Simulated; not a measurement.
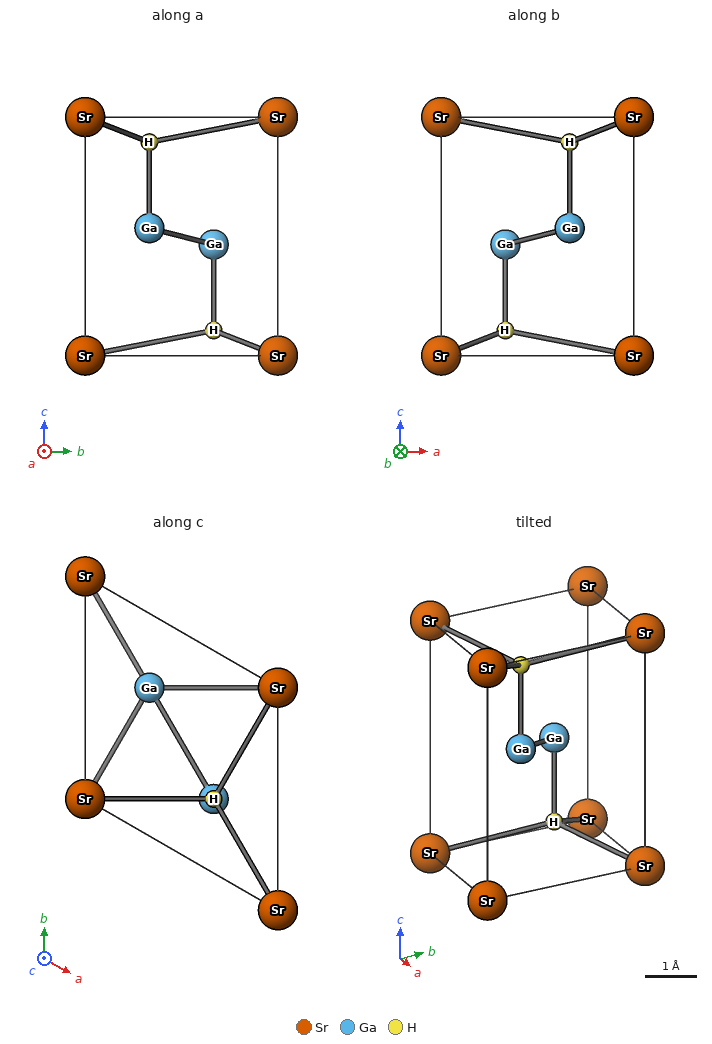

Drawn in the ball-and-stick manner and seen along the a axis, along the b axis, along the c axis and slightly off an axis. One conventional unit cell is framed, with atoms on its boundary repeated.

Lattice parameters: a = 4.417 Å, b = 4.417 Å, c = 4.733 Å, α = 90.00°, β = 90.00°, γ = 120.00°.

**Give the structure in the form of a table of Wyckoff sites, with free fractional coordinates to two decimals.**

Space group P-3m1 (No. 164).
```csv
atom,site,x,y,z
Sr,1a,0.00,0.00,0.00
Ga,2d,0.3333,0.6667,0.47
H,2d,0.3333,0.6667,0.11
```

The initial geometry was a structure based on an entry of the Crystallography Open Database. Earlier steps of the study, as a rule a relaxation of our own, may have changed the cell and positions, so they can lie some per cent off the listed ones. It was set up as input for a calculation with the program.

Time and hardware: the PBE phonon run behind this was stopped at its time limit after 14 min of wall time on one thread of Intel Xeon at 2.5 GHz (Skylake/Cascade Lake), with a peak memory of 1.9 GiB. The host was shared, and the program was a development build.
